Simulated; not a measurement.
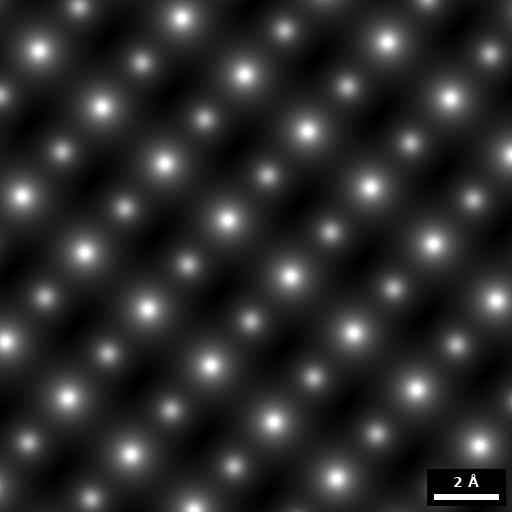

Map of the projected electrostatic potential of a crystal. Computed as the sum of neutral-atom potentials (tabulated electron scattering factors, B = 0.3 Å²) projected along the beam and smoothed by 0.25 Å; brighter is more positive. The display is stretched by a gamma of 0.6; percentages refer to the linear signal.

**Give the net of the columns and its spacings.**

The pattern repeats on a rectangular net of 2.7 × 3.8 Å.

**Which plane group does this projection have?**

p2mm: mirror lines in two perpendicular directions, with twofold points where they cross.

**How many columns does the smallest repeating cell hold, and how many levels of brightness?**

2 columns in the primitive cell of 10.0 Å², with 2 levels of brightness (about 100, 55 % of the brightest, counted from the darkest point).

The crystal is LaZn (Pm-3m, No. 221) seen along [110]. Atomic positions: coordinates from a relaxation with DFT, PAW plane waves, pbe; the starting structure was generated, so it need not be a known form of this composition.

The run behind this (2 atoms in its input) took 11 s of wall time on 2 threads of Arm Neoverse V1. Launch command: `dft run input.yaml --threads 2 --pin off --max-ram 3584MiB --backend cpu --events-out ev --progress --plain --runs-dir out`. The host was shared, so the time is rough. The program was a development build.
